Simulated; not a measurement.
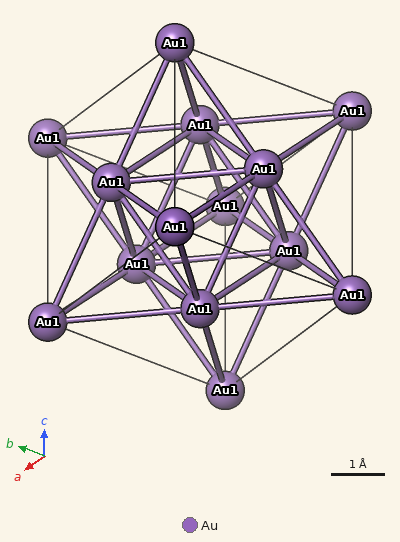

The structure as given in the input (ball-and-stick view of the cell 4 times as large as that of the calculation, set on its symmetry axes, seen at an oblique angle; atoms are numbered from 1 in the order of the input).

**Au: a changed input and its effect**

System: Au (Fm-3m, 1 atom in the cell).
Method of the first run: DFT PBE, scalar-relativistic, plane waves, PAW, no spin polarisation.

Text and figures count atoms from 1; the logs count them from 0 in places.

**Input, the first run**
```yaml
crystal:
  lattice:
    - [0.0, 2.0821129177, 2.0821129177]
    - [2.0821129177, 0.0, 2.0821129177]
    - [2.0821129177, 2.0821129177, 0.0]
  atoms:
    - { symbol: Au, position: [0.0, 0.0, 0.0] }
basis:
  ecutwfc: 420
  ecutrho_ratio: 4
kpoints:
  mp_grid: { grid: [18, 18, 18] }
hamiltonian:
  xc: pbe
scf:
  occupations: { method: gaussian, width: 0.05 }
output:
  forces: true
  stress: true
  eigenvalues: true
```

Hardware: 8 threads of an x86-64 CPU, shared host.

**Output, shortened to warnings, some set-up lines, iterations and results (the first run)**
```
Basis set: ecut = 420 eV, 339 PW (Γ), exchange–correlation on 40×40×40 points (8 copies of the dense FFT grid, shifted against one another)
Symmetry: 48 space group operations
k-points: 195 of 5832
Initial density: superposition of atomic densities (neutral atoms: chi_scale 0, normalization atom), corrected by the library's trained network
[...]
SCF iter   1: F=—  HF=-13149.328350 eV  |F-HF|=—  |Δ(HF+E_count)|=         —  Δρ=1.43e-3  dr2=5.67e-5  ethr=1.77e-3  ⟨swp⟩=4.8  Hψ=13937  notcnv=0
SCF iter   2: F=—  HF=-13149.328725 eV  |F-HF|=—  |Δ(HF+E_count)|=   3.75e-4  Δρ=8.09e-4  dr2=2.08e-5  ethr=2.98e-7  ⟨swp⟩=2.2  Hψ=6189  notcnv=0
SCF iter   3: F=—  HF=-13149.328809 eV  |F-HF|=—  |Δ(HF+E_count)|=   8.41e-5  Δρ=9.04e-5  dr2=1.48e-6  ethr=1.10e-7  ⟨swp⟩=2.0  Hψ=3731  notcnv=0
SCF iter   4: F=-13149.328809 eV  HF=-13149.328809 eV  |F-HF|=1.98e-8  |Δ(HF+E_count)|=   4.04e-7  Δρ=3.33e-5  dr2=5.57e-8  ethr=7.80e-9  ⟨swp⟩=2.0  Hψ=3654  notcnv=0
SCF iter   5: F=-13149.328809 eV  HF=-13149.328809 eV  |F-HF|=1.72e-9  |Δ(HF+E_count)|=   3.08e-8  Δρ=6.63e-6  dr2=2.14e-9  ethr=2.93e-10  ⟨swp⟩=2.1  Hψ=4269  notcnv=0
SCF iter   6: F=-13149.328809 eV  HF=-13149.328809 eV  |F-HF|=3.09e-11  |Δ(HF+E_count)|=   2.25e-9  Δρ=8.29e-7  dr2=9.73e-11  ethr=1.13e-11  ⟨swp⟩=2.8  Hψ=9212  notcnv=0
SCF 1 converged in 6 iterations: F = -13149.328809 eV  dr2 = 9.73e-11
SCF converged after 6 iterations
Free energy (F): -13149.328809 eV
Harris-Foulkes:  -13149.328809 eV  (|F-HF|=3.09e-11)
Internal energy: -13149.328414 eV  (E = F + TS)
E sigma→0 (E₀):  -13149.328611 eV
Entropy (-TS):   -0.000395 eV (-0.395 meV/atom)
Fermi energy:    19.053624 eV
--- Per-component energies (eV) ---
  E_band       = -231.568031
  E_kinetic    = 604.028471
  E_local      = -1789.715546  (includes V_loc(G=0)·N_el)
  E_nonlocal   = 74.395213
  E_hartree    = 758.017023
  E_xc         = -227.614147
  E_vxc        = -274.692640  (∫ρ·V_xc dr)
  E_paw        = -9706.761209  (= ΣΔE_a)
  E_vpaw       = -361.619441  (= ΣTr[D̂ρ^β])
  E_aug_tail   = 0.001378  (compensation charges beyond the density's cutoff)
  E_ewald      = -2861.679597
  E_smearing   = -0.000395  (= −TS)
  E_closure    = 0.000000  (closes the sum)
  Σ components = -13149.328809   (vs F -13149.328809, Δ=0.00e0)
--- Forces (eV/Å), atoms counted from 1 ---
  atom   1  Au    -0.00000000     0.00000000     0.00000000
  max |Σ_I F_I| component: 2.05e-32 eV/Å
--- Stress (GPa, compression-positive) ---
       -0.622216      -0.000000      -0.000000
        0.000000      -0.622216       0.000000
        0.000000       0.000000      -0.622216
  P = ⅓ Tr σ = -0.6222 GPa (-6.222 kbar)
```

The input of the second run differs as follows (lines with − go, lines with + come):
```diff
-    - [0.0, 2.0821129177, 2.0821129177]
-    - [2.0821129177, 0.0, 2.0821129177]
-    - [2.0821129177, 2.0821129177, 0.0]
+    - [0.0, 2.04, 2.04]
+    - [2.04, 0.0, 2.04]
+    - [2.04, 2.04, 0.0]
```

What does this change do to the results?

With the same functional and potentials, the second run lies 27.4 meV per atom higher. The pressure goes from −0.62 to 9.48 GPa. The volume per atom goes from 18.05 to 16.98 Å³. The cell is scaled evenly with the atoms at fixed fractional positions, so −ΔP/Δ ln V estimates the bulk modulus midway between the two volumes: about 160 GPa. The number of SCF iterations is the same. The plane waves at Γ go from 339 to 331.

**Output, shortened to warnings, some set-up lines, iterations and results (the second run)**
```
Basis set: ecut = 420 eV, 331 PW (Γ), exchange–correlation on 40×40×40 points (8 copies of the dense FFT grid, shifted against one another)
Symmetry: 48 space group operations
k-points: 195 of 5832
Initial density: superposition of atomic densities (neutral atoms: chi_scale 0, normalization atom), corrected by the library's trained network
[...]
SCF iter   1: F=—  HF=-13149.300959 eV  |F-HF|=—  |Δ(HF+E_count)|=         —  Δρ=1.56e-3  dr2=8.93e-5  ethr=1.77e-3  ⟨swp⟩=4.6  Hψ=13956  notcnv=0
SCF iter   2: F=—  HF=-13149.301319 eV  |F-HF|=—  |Δ(HF+E_count)|=   3.60e-4  Δρ=8.75e-4  dr2=2.77e-5  ethr=4.70e-7  ⟨swp⟩=2.6  Hψ=6133  notcnv=0
SCF iter   3: F=—  HF=-13149.301413 eV  |F-HF|=—  |Δ(HF+E_count)|=   9.41e-5  Δρ=1.33e-4  dr2=3.02e-6  ethr=1.46e-7  ⟨swp⟩=2.0  Hψ=3686  notcnv=0
SCF iter   4: F=-13149.301412 eV  HF=-13149.301412 eV  |F-HF|=1.73e-7  |Δ(HF+E_count)|=   7.94e-7  Δρ=4.37e-5  dr2=6.46e-8  ethr=1.59e-8  ⟨swp⟩=2.0  Hψ=3719  notcnv=0
SCF iter   5: F=-13149.301412 eV  HF=-13149.301412 eV  |F-HF|=1.44e-9  |Δ(HF+E_count)|=   1.86e-7  Δρ=6.24e-6  dr2=5.33e-9  ethr=3.40e-10  ⟨swp⟩=2.1  Hψ=4207  notcnv=0
SCF iter   6: F=-13149.301412 eV  HF=-13149.301412 eV  |F-HF|=2.26e-10  |Δ(HF+E_count)|=  5.66e-10  Δρ=1.56e-6  dr2=4.25e-10  ethr=2.80e-11  ⟨swp⟩=3.2  Hψ=8651  notcnv=0
SCF 1 converged in 6 iterations: F = -13149.301412 eV  dr2 = 4.25e-10
SCF converged after 6 iterations
Free energy (F): -13149.301412 eV
Harris-Foulkes:  -13149.301412 eV  (|F-HF|=2.26e-10)
Internal energy: -13149.300929 eV  (E = F + TS)
E sigma→0 (E₀):  -13149.301171 eV
Entropy (-TS):   -0.000483 eV (-0.483 meV/atom)
Fermi energy:    20.733611 eV
--- Per-component energies (eV) ---
  E_band       = -204.966546
  E_kinetic    = 605.314207
  E_local      = -1698.805716  (includes V_loc(G=0)·N_el)
  E_nonlocal   = 74.249789
  E_hartree    = 725.700895
  E_xc         = -228.275395
  E_vxc        = -275.610083  (∫ρ·V_xc dr)
  E_paw        = -9706.731262  (= ΣΔE_a)
  E_vpaw       = -361.519074  (= ΣTr[D̂ρ^β])
  E_aug_tail   = 0.001483  (compensation charges beyond the density's cutoff)
  E_ewald      = -2920.754930
  E_smearing   = -0.000483  (= −TS)
  E_closure    = 0.000000  (closes the sum)
  Σ components = -13149.301412   (vs F -13149.301412, Δ=0.00e0)
--- Forces (eV/Å), atoms counted from 1 ---
  atom   1  Au    -0.00000000     0.00000000     0.00000000
  max |Σ_I F_I| component: 1.07e-31 eV/Å
--- Stress (GPa, compression-positive) ---
        9.482705      -0.000000       0.000000
       -0.000000       9.482705      -0.000000
        0.000000       0.000000       9.482705
  P = ⅓ Tr σ = 9.4827 GPa (94.827 kbar)
```

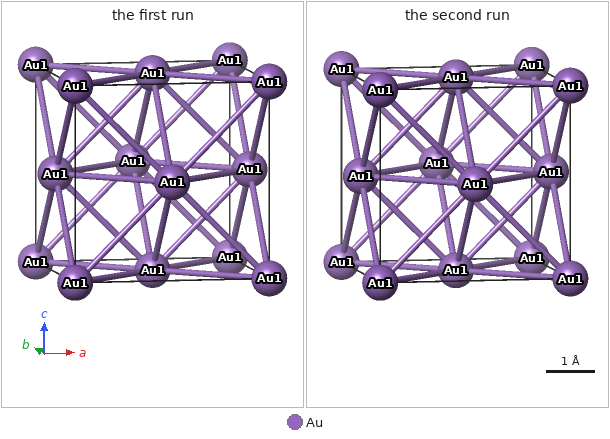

The two input geometries at one scale (ball-and-stick view of the cell 4 times as large as that of the calculation, set on its symmetry axes, seen slightly off an axis). No atom moves by more than 0.005 Å relative to the cell. The drawn cell changes as follows: a = b = c 4.164 → 4.080 Å (−2.0 %); the volume changes by −5.9 %. Among the contacts that change: Au1–Au1 2.945 → 2.885 Å.

**The two runs side by side**

| quantity | the first run | the second run |
| --- | --- | --- |
| outcome | converged | converged |
| free energy per atom (eV) | −13149.3288 | −13149.3014 |
| energy per atom, smearing taken to zero (eV) | −13149.3286 | −13149.3012 |
| gap on the mesh (eV) | 0.00 | 0.00 |
| pressure (GPa) | −0.62 | 9.48 |
| volume per atom (Å³) | 18.05 | 16.98 |
| largest force (eV/Å) | 0.000 | 0.000 |
| SCF iterations | 6 | 6 |
| irreducible k-points | 195 | 195 |
| plane waves at Γ | 339 | 331 |

For both runs: Spin–orbit coupling is left out, which matters for Au. For the second run: The cell is under a pressure of 9.5 GPa at this level, so it is not at its volume of zero pressure.

Timing: of two timed runs behind this (PBE single point), the shorter took 0.96 s of wall time and the longer 1.1 s, on 2 threads (processor not recorded). The program was a development build.
